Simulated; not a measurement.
## Run report: FePt, geometry relaxation (part 2 of 2)

The same run, continued: FePt (P4/mmm, 2 atoms in the cell); DFT PBE, scalar-relativistic, plane waves, PAW, spin-polarised; cutoff 420 eV, 20×20×14 k-mesh, Gaussian smearing of 0.1 eV, collinear spins. The structure was made by a generator, so it may or may not be a known phase.

Geometry of the input (Å; fractional positions):
```
2.6168  0.0000  0.0000
0.0000  2.6168  0.0000
0.0000  0.0000  3.6038
Fe 0.5000  0.5000  0.5000
Pt 0.0000  0.0000  0.0000
```

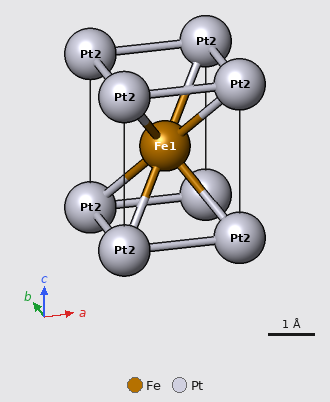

The geometry at step 1 of the log (ball-and-stick view of the cell of the calculation, seen at an oblique angle; atoms are numbered from 1 in the order of the input).

**The program's output, continued**
```
SCF iter   1: F=—  HF=-17003.633433 eV  |F-HF|=—  |Δ(HF+E_count)|=         —  Δρ=1.04e-4 (↑9.35e-5 ↓1.04e-4)  dr2=1.21e-6  dr2_m=1.50e-6  M=3.083 μB ∫|m|=3.219 μB  β_m=0.65  ethr=1.09e-8  ⟨swp⟩=3.1  Hψ=126982  notcnv=0
preconditioner: auto → none  [metal: Δε(μ)=0.002 eV  Ē_g=10.633 eV  σ=0.100 eV  W_gap=0.01  n_scr=2 (ndim 8)  ℏωp=31.7 eV  f_vac=0.000  D(μ)=1.22/eV (n_scr^D=14)]
SCF iter   2: F=—  HF=-17003.633434 eV  |F-HF|=—  |Δ(HF+E_count)|=   9.66e-7  Δρ=4.83e-5 (↑4.69e-5 ↓4.83e-5)  dr2=6.91e-7  dr2_m=2.39e-7  M=3.083 μB ∫|m|=3.219 μB  β_m=0.49  ethr=3.56e-9  ⟨swp⟩=2.0  Hψ=40554  notcnv=0
SCF iter   3: F=—  HF=-17003.633434 eV  |F-HF|=—  |Δ(HF+E_count)|=   9.68e-8  Δρ=3.13e-5 (↑3.13e-5 ↓2.97e-5)  dr2=2.01e-7  dr2_m=1.27e-7  M=3.083 μB ∫|m|=3.219 μB  β_m=0.48  ethr=2.03e-9  ⟨swp⟩=2.0  Hψ=40194  notcnv=0
SCF iter   4: F=—  HF=-17003.633434 eV  |F-HF|=—  |Δ(HF+E_count)|=   6.62e-8  Δρ=4.87e-6 (↑3.69e-6 ↓4.87e-6)  dr2=2.51e-9  dr2_m=2.16e-9  M=3.083 μB ∫|m|=3.219 μB  β_m=0.52  ethr=5.92e-10  ⟨swp⟩=2.0  Hψ=37968  notcnv=0
SCF iter   5: F=-17003.633434 eV  HF=-17003.633434 eV  |F-HF|=2.13e-8  |Δ(HF+E_count)|=   5.80e-9  Δρ=7.77e-6 (↑1.94e-6 ↓7.77e-6)  dr2=2.36e-8  dr2_m=2.79e-9  M=3.083 μB ∫|m|=3.219 μB  ethr=7.39e-12  ⟨swp⟩=4.1  Hψ=121683  notcnv=0
SCF 2 converged in 5 iterations: F = -17003.633434 eV  dr2 = 2.36e-8
relax step   2: F+E_penalty+E_count = -17003.63343378 eV  Δ(F+E_penalty+E_count) = -3.332e-5 eV  max|allowed force component| = 4.075e-28 eV/Å  Δτ_max = 0.0000 Å  P = +35.662 GPa  Ω = 24.678 Å³  energy of the carried Pulay correction = -1.371e-6 eV  fix = [volume]  reactions: volume +35.662 GPa  (5 SCF iters, dr2 threshold 1.77e-7 eV, accepted)
Initial wavefunctions: pseudopotential atomic-orbital guess (no wavefunctions were taken with the density)
iter 1 solved again at ethr=1.23e-8 eV; its pass at ethr=3.10e-3 eV (dr2=4.20e-6 eV) is discarded
SCF iter   1: F=—  HF=-17003.633434 eV  |F-HF|=—  |Δ(HF+E_count)|=         —  Δρ=3.17e-6 (↑2.06e-6 ↓3.17e-6)  dr2=9.57e-10  dr2_m=4.57e-10  M=3.083 μB ∫|m|=3.219 μB  β_m=0.65  ethr=1.23e-8  ⟨swp⟩=3.2  Hψ=166466  notcnv=0
preconditioner: auto → none  [metal: Δε(μ)=0.001 eV  Ē_g=10.633 eV  σ=0.100 eV  W_gap=0.00  n_scr=2 (ndim 8)  ℏωp=31.7 eV  f_vac=0.000  D(μ)=1.22/eV (n_scr^D=14)]
SCF iter   2: F=—  HF=-17003.633435 eV  |F-HF|=—  |Δ(HF+E_count)|=   1.63e-6  Δρ=2.55e-6 (↑2.55e-6 ↓1.37e-6)  dr2=7.54e-10  dr2_m=5.41e-10  M=3.083 μB ∫|m|=3.219 μB  β_m=0.58  ethr=2.82e-12  ⟨swp⟩=2.9  Hψ=47402  notcnv=0
SCF iter   3: F=—  HF=-17003.633435 eV  |F-HF|=—  |Δ(HF+E_count)|=  3.27e-11  Δρ=1.51e-6 (↑6.87e-7 ↓1.51e-6)  dr2=8.44e-10  dr2_m=6.13e-11  M=3.083 μB ∫|m|=3.219 μB  β_m=0.52  ethr=2.22e-12  ⟨swp⟩=2.0  Hψ=41240  notcnv=0
SCF iter   4: F=—  HF=-17003.633435 eV  |F-HF|=—  |Δ(HF+E_count)|=  4.73e-10  Δρ=6.33e-7 (↑2.72e-7 ↓6.33e-7)  dr2=7.48e-11  dr2_m=2.90e-11  M=3.083 μB ∫|m|=3.219 μB  β_m=0.76  ethr=2.22e-12  ⟨swp⟩=2.0  Hψ=37992  notcnv=0
SCF iter   5: F=—  HF=-17003.633435 eV  |F-HF|=—  |Δ(HF+E_count)|=  1.71e-10  Δρ=3.96e-7 (↑3.96e-7 ↓2.51e-7)  dr2=2.20e-11  dr2_m=1.87e-11  M=3.083 μB ∫|m|=3.219 μB  β_m=0.71  ethr=1.00e-12  ⟨swp⟩=2.1  Hψ=31577  notcnv=0
SCF iter   6: F=-17003.633435 eV  HF=-17003.633435 eV  |F-HF|=5.09e-11  |Δ(HF+E_count)|=  1.46e-11  Δρ=2.50e-7 (↑2.50e-7 ↓2.06e-7)  dr2=5.08e-11  dr2_m=3.51e-13  M=3.083 μB ∫|m|=3.219 μB  ethr=1.00e-12  ⟨swp⟩=4.0  Hψ=98172  notcnv=0
SCF 3 converged in 6 iterations: F = -17003.633435 eV  dr2 = 5.08e-11
relax step   3: F+E_penalty+E_count = -17003.63343521 eV  Δ(F+E_penalty+E_count) = -1.426e-6 eV  max|allowed force component| = 3.828e-28 eV/Å  Δτ_max = 0.0000 Å  P = +35.663 GPa  Ω = 24.678 Å³  fix = [volume]  reactions: volume +35.663 GPa  stress off target by 2.09e-2 GPa on what of the cell is left free  SCF on the basis re-selected at this cell (its energy is not comparable with the rows above)  (6 SCF iters)
basis re-selected at this cell: Δ(F+E_penalty+E_count) = -1.426e-6 eV, ΔP = +0.000 GPa vs the last step (what re-selecting the basis moved, of the pressure what is left beyond the Pulay correction that the steps carried, after the strain that the cell walked since its last selection, with what the two solves' SCF thresholds leave and, on support functions, any second-order correction that the steps lacked; it is no measure of the basis error at this ecutwfc). This SCF's stress stands 2.09e-2 GPa from its target on what of the cell is left free (relax.cell.stress_tol is 1.00e-1 GPa) and its largest allowed force component is 3.83e-28 eV/Å (relax.f_tol is 1.00e-2 eV/Å): within both
SCF converged after 6 iterations
Magnetization: 3.0835 μB (18.5417 up, 15.4583 down)
Absolute magnetization: 3.2201 μB (∫|ρ↑−ρ↓|, with the PAW one-centre terms)
Spin contamination: 0.0693 ħ² per cell (⟨S²⟩ above its minimum at these occupations)
Per-site moments (μB) at R_I (Å): [(2.7388447444606507, 1.065141531364665), (0.3884129541194215, 1.065141531364665)]
Free energy (F): -17003.633435 eV
Harris-Foulkes:  -17003.633435 eV  (|F-HF|=5.09e-11)
Internal energy: -17003.627358 eV  (E = F + TS)
E sigma→0 (E₀):  -17003.630396 eV
Entropy (-TS):   -0.006078 eV (-3.039 meV/atom)
Fermi energy:    23.567019 eV
--- Per-component energies (eV) ---
  E_band       = -274.293992
  E_kinetic    = 993.193931
  E_local      = -3365.418568  (includes V_loc(G=0)·N_el)
  E_nonlocal   = 420.623735
  E_hartree    = 1362.800996
  E_xc         = -382.218805
  E_vxc        = -458.101764  (∫ρ·V_xc dr)
  E_paw        = -10822.120171  (= ΣΔE_a)
  E_vpaw       = -590.194606  (= ΣTr[D̂ρ^β])
  E_aug_tail   = 0.001043  (compensation charges beyond the density's cutoff)
  E_ewald      = -5210.489518
  E_smearing   = -0.006078  (= −TS)
  E_closure    = 0.000000  (closes the sum)
  Σ components = -17003.633435   (vs F -17003.633435, Δ=0.00e0)
--- Forces (eV/Å), atoms counted from 1 ---
  atom   1  Fe    -0.00000000    -0.00000000     0.00000000
  atom   2  Pt     0.00000000     0.00000000     0.00000000
  max |Σ_I F_I| component: 5.60e-28 eV/Å
--- Stress (GPa, compression-positive) ---
       35.673364      -0.000000      -0.000000
       -0.000000      35.673364      -0.000000
       -0.000000      -0.000000      35.641951
  P = ⅓ Tr σ = 35.6629 GPa (356.629 kbar)
--- Band table (eV; the first three rows and the last of 1056) ---
  k-point 0 ↑: bands = ["-75.4526", "-65.1028", "-31.3541", "-31.0091", "-31.0091", "-29.6552", "-29.5199", "-29.5199", "13.0033", "16.2812", "16.3968", "19.8365", "19.8365", "20.5248", "21.5619", "21.7456", "23.2177", "23.4956", "23.4956", "25.8388", "34.6188", "36.0263", "36.0263"]
  k-point 1 ↑: bands = ["-75.4526", "-65.1028", "-31.3525", "-31.0087", "-31.0087", "-29.6579", "-29.5203", "-29.5203", "13.0719", "16.3179", "16.4165", "19.8669", "19.8669", "20.4906", "21.5768", "21.7076", "23.1998", "23.4205", "23.4205", "25.5116", "35.0026", "36.1786", "36.1786"]
  k-point 2 ↑: bands = ["-75.4525", "-65.1029", "-31.3478", "-31.0076", "-31.0076", "-29.6654", "-29.5214", "-29.5214", "13.2726", "16.4249", "16.4735", "19.9578", "19.9578", "20.3934", "21.5979", "21.6204", "23.1475", "23.2078", "23.2078", "24.6820", "35.9863", "36.6196", "36.6196"]
  k-point 527 ↓: bands = ["-75.1511", "-61.9028", "-29.6482", "-29.6482", "-29.2982", "-28.1051", "-28.0980", "-28.0980", "16.6166", "18.1814", "18.1814", "21.1168", "21.8635", "21.8635", "21.8841", "24.2738", "24.8303", "25.5353", "31.8877", "31.8877", "33.2532", "33.4017", "33.4017"]
--- Relaxed structure (2 steps of the walk, 2 accepted, 1 SCFs on fresh bases) ---
  F+E_penalty+E_count = -17003.63343521 eV   max|allowed force component| = 3.828e-28 eV/Å   (the final SCF, on the basis selected at the relaxed cell)
  cell:  # Å, volume = 24.6782 Å³
    - [2.6182046827100764, 0.0, 0.0]
    - [0.0, 2.6182046827100764, 0.0]
    - [0.0, 0.0, 3.6000327986133205]
  atoms:
    - { symbol: Fe, position: [0.5, 0.5, 0.5000000000000001] }
    - { symbol: Pt, position: [0.0, -1.4374550153970433e-37, 0.0] }
--- Löwdin populations: 2 sites ---
  site symbol       q [e]    m [muB]
     0     Fe     15.6619     2.7330
     1     Pt     17.9555     0.4276
  spilling = 0.011254 (of n_electrons = 34.000000)
```

**Trajectory as extended XYZ (Å, eV, eV/Å), 3 frames, from step=1 to step=3**
```
2
Lattice="2.6168 0.0000 0.0000 0.0000 2.6168 0.0000 0.0000 0.0000 3.6038" Properties=species:S:1:pos:R:3:forces:R:3 step=1 energy=-17003.63340 pressure_GPa=35.67
Fe    1.3084    1.3084    1.8019    0.0000   0.0000   0.0000
Pt    0.0000    0.0000    0.0000    0.0000   0.0000   0.0000
2
Lattice="2.6182 0.0000 0.0000 0.0000 2.6182 0.0000 0.0000 0.0000 3.6000" Properties=species:S:1:pos:R:3:forces:R:3 step=2 energy=-17003.63343 pressure_GPa=35.66
Fe    1.3091    1.3091    1.8000    0.0000   0.0000   0.0000
Pt    0.0000    0.0000    0.0000    0.0000   0.0000   0.0000
2
Lattice="2.6182 0.0000 0.0000 0.0000 2.6182 0.0000 0.0000 0.0000 3.6000" Properties=species:S:1:pos:R:3:forces:R:3 step=3 energy=-17003.63343 pressure_GPa=35.66
Fe    1.3091    1.3091    1.8000    0.0000   0.0000   0.0000
Pt    0.0000    0.0000    0.0000    0.0000   0.0000   0.0000
```

**Results in brief**

| quantity | value |
| --- | --- |
| outcome | converged |
| space group (tolerance 0.01 Å) | P4/mmm (123) |
| electrons treated | 34 |
| free energy | −17003.6334 eV |
| Fermi energy | 23.567 eV |
| gap on the k-point mesh | none (metallic) |
| net moment of the cell | 3.08 μB |
| integrated absolute moment | 3.22 μB |
| pressure | 35.66 GPa |
| final volume | 24.68 Å³ |
| largest force (length of the vector) at the end | under 0.001 eV/Å |
| final cell | a = 2.618 Å, b = 2.618 Å, c = 3.600 Å, α = 90.00°, β = 90.00°, γ = 90.00° |
| hardware | 4 threads of Intel Xeon @ 2.50GHz (Skylake/Cascade Lake), 189 GiB of memory available, shared host |
| wall time | 80 s (CPU time 4.6 min) |
| peak memory | 0.8 GiB |

**Notes**

Spin–orbit coupling is left out, which matters for Pt. The cell is under a pressure of 36 GPa at this level, so it is not at its volume of zero pressure.
